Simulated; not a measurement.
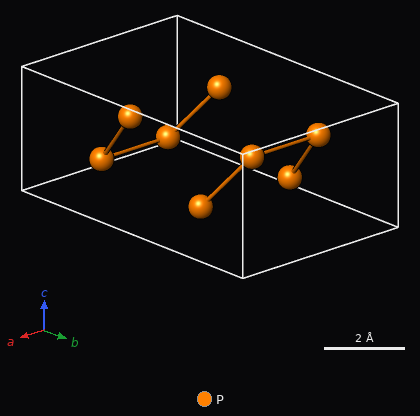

Phonons of a crystal of P (a generated structure), space group Cmcm (No. 63), at the zone centre. A ball-and-stick model of the conventional cell (2 times the calculation's cell), seen from a free direction. Lengths and directions refer to the drawn axes.

These are results of DFT PBE, scalar-relativistic, plane waves, PAW, not measurements. Settings: plane-wave cutoff 420 eV; k-point mesh 10 × 10 × 14; occupations fermi dirac; smearing width 0.15 eV; no spin polarisation.

The frequencies depend somewhat on the k-mesh and the smearing.

Give the spectrum at this point.

The calculation's cell holds 4 atoms, so there are 9 optical modes, in 9 levels. The optical modes span B₃u + A_u + 2B₁g + B₃g + 2A_g + B₂u + B₂g. No level is unstable.

```json
{"level": "1", "symmetry": "B₃u", "frequency (cm⁻¹)": "118", "activity": "infrared-active"}
{"level": "2", "symmetry": "A_u", "frequency (cm⁻¹)": "137", "activity": "silent"}
{"level": "3", "symmetry": "B₁g", "frequency (cm⁻¹)": "237", "activity": "Raman-active"}
{"level": "4", "symmetry": "B₃g", "frequency (cm⁻¹)": "308", "activity": "Raman-active"}
{"level": "5", "symmetry": "A_g", "frequency (cm⁻¹)": "325", "activity": "Raman-active"}
{"level": "6", "symmetry": "B₂u", "frequency (cm⁻¹)": "362", "activity": "infrared-active"}
{"level": "7", "symmetry": "B₂g", "frequency (cm⁻¹)": "379", "activity": "Raman-active"}
{"level": "8", "symmetry": "B₁g", "frequency (cm⁻¹)": "396", "activity": "Raman-active"}
{"level": "9", "symmetry": "A_g", "frequency (cm⁻¹)": "397", "activity": "Raman-active"}
```

The crystal is a metal, so free carriers screen the infrared response.

The displacement patterns, 6 of the levels:

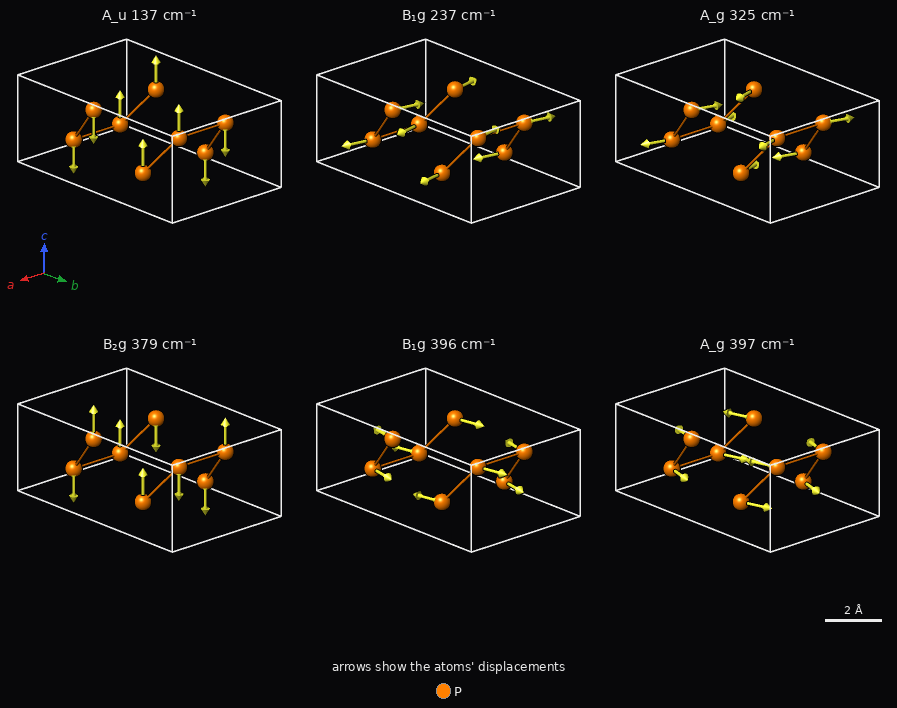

Run time: the PBE phonon run behind this took 8.4 min of wall time on one thread of Intel Xeon 6975P-C (Granite Rapids), with a peak memory of 1.4 GiB. The command was `dft run input.yaml --threads 1 --pin off --max-ram 2560MiB --backend cpu --events-out ev --progress --plain --runs-dir out`. The host was shared, and the program was a development build.
